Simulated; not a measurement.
Convergence test: the k-point mesh is varied and all else is held.
System: Ga (Im-3m, 1 atom in the cell).
Method: DFT, PBE, all-electron LAPW, scalar-relativistic; cutoff 242.31 eV, Fermi–Dirac smearing of 0.03 eV.
ΔE is the free energy less its value at the densest setting, 24×24×24.
Dashed lines or grey bands mark the tolerance: 1 meV/atom and 0.1 GPa.
On logarithmic panels, open markers lie below the reference value and filled ones above.
Values: 5×5×5, 8×8×8, 13×13×13 and 24×24×24.

**How do the results converge (to 1 meV/atom and 0.1 GPa)?**

The free energy at the last setting but one, 13×13×13, is still more than 1 meV/atom from the densest setting's value, so the scan doesn't show it converged. It is off by 20 meV/atom at 5×5×5, 38 meV/atom at 8×8×8 and 3.8 meV/atom at 13×13×13 (on both sides of it). The pressure at the last setting but one, 13×13×13, is still more than 0.1 GPa from the densest setting's value, so the scan doesn't show it converged. It is −1.58 GPa at 5×5×5, 0.11 GPa at 8×8×8, −0.23 GPa at 13×13×13 and −0.05 GPa at 24×24×24.

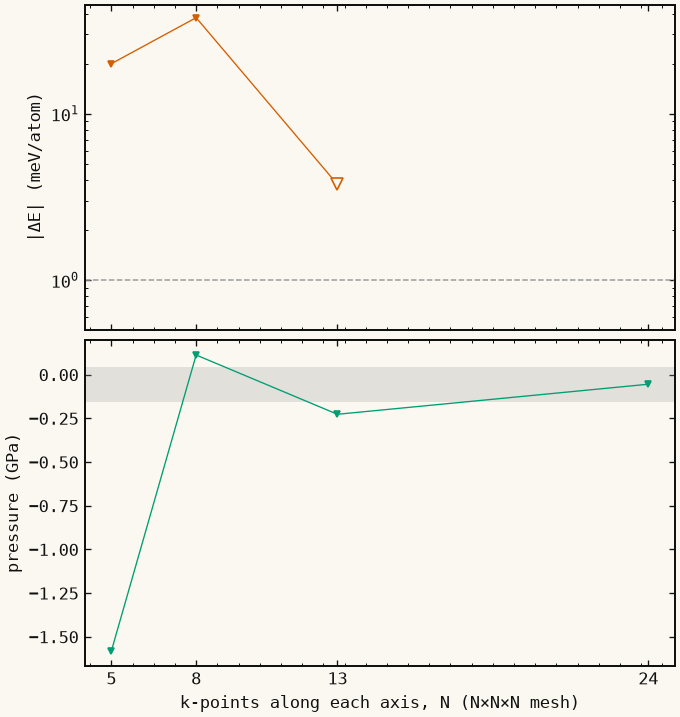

Timing: 4 timed runs behind this took 1.2 to 29 s of wall time each, on one thread of Arm Neoverse V2. Launch command: `dft run input.yaml --threads 1 --pin off --max-ram 2048MiB --backend cpu --events-out ev --progress --plain --runs-dir out`. The hosts were shared, and the program was a development build.
